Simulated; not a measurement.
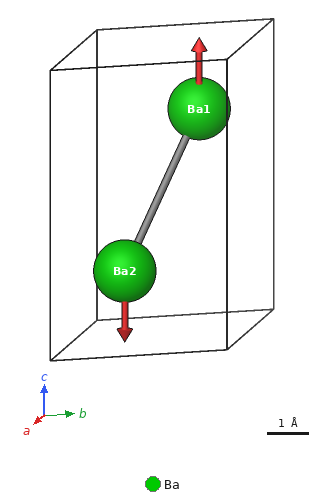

Phonons of crystalline Ba (a generated structure), space group P6₃/mmc (No. 194), at the zone centre. The optical levels lie at 32 (×2), 70 cm⁻¹. One mode is drawn. Displacements are drawn as red arrows; their common scale and sign are arbitrary. Style: ball-and-stick. Shown: the cell of the calculation, slightly off an axis.

Method: DFT PBE, scalar-relativistic, plane waves, PAW. Set-up: plane-wave cutoff 420 eV; k-point mesh 12 × 12 × 8; occupations fermi dirac; smearing width 0.15 eV; no spin polarisation.

The frequencies depend somewhat on the k-mesh and the smearing.

To which level does it belong?

Answer. The level at 70 cm⁻¹. This is the B₁g mode, the highest optical level, silent by symmetry (neither infrared- nor Raman-active). All motion is along c; atoms of one kind move against one another, with no net shift of their sublattice.

Timing: the PBE phonon run behind this needed 5.9 min of wall time on one thread of Arm Neoverse V2, with a peak memory of 1.6 GiB. The host was shared with other jobs. The program was a development build.
